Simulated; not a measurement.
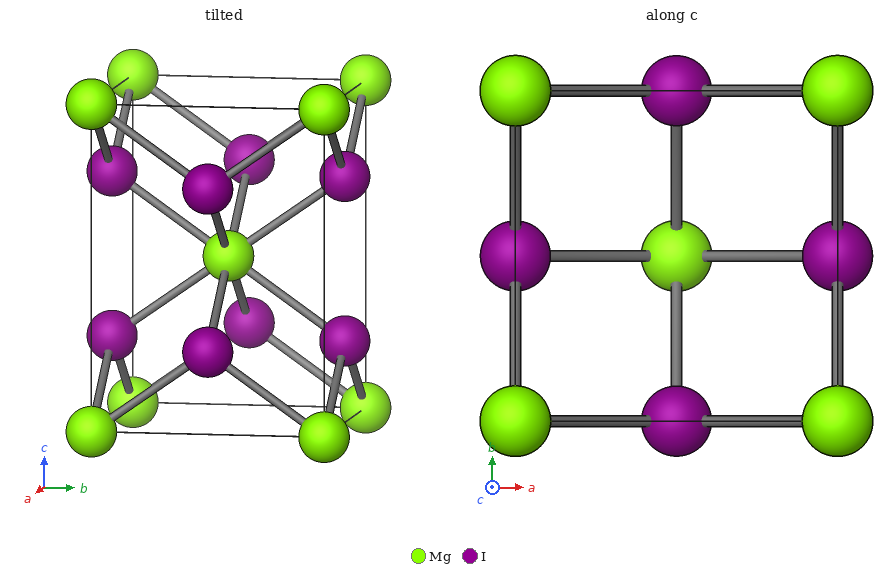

This ball-and-stick model is shown slightly off an axis and along the c axis. The parallelepiped is the conventional unit cell.

MgI₂, space group Immm (No. 71), a = 5.244 Å, b = 5.379 Å, c = 7.511 Å, α = 90.00°, β = 90.00°, γ = 90.00°. Its origin is a structure type filled with these elements by a generator (whether the compound takes this form wasn't checked). The cell was then strained or its atoms displaced on purpose. A calculation with the program used it as input.

This one geometry was computed with an electronic-structure code (DFT, plane waves, PAW) at three levels of theory: r2SCAN, PBE and HSE06. It was relaxed with r2SCAN and then strained.

> How does the band gap change with the level of theory?

PBE: a gap of 0.62 eV, indirect; r2SCAN: a gap of 1.35 eV, indirect; HSE06: a gap of 1.44 eV, indirect.

> Collect the results in a table.

| level | cutoff (eV) | k-mesh of the run's cell | gap (eV) | pressure (GPa) |
| --- | --- | --- | --- | --- |
| r2SCAN | 500 | 6×6×6 | 1.35 | 0.0 |
| PBE | 420 | 6×6×6 | 0.62 | 0.2 |
| HSE06 | 420 | 4×4×4 | 1.44 | -0.4 |

Gaps are taken on the k-mesh, the band path or extra points of each run.

Wall times with 3 atoms in the input: PBE single point, 2.3 s; r2SCAN single point, 5.5 s; HSE06 single point, 43 s. They ran on 4 threads (processor not recorded). Each time covers all that its run computed. The program was a development build.
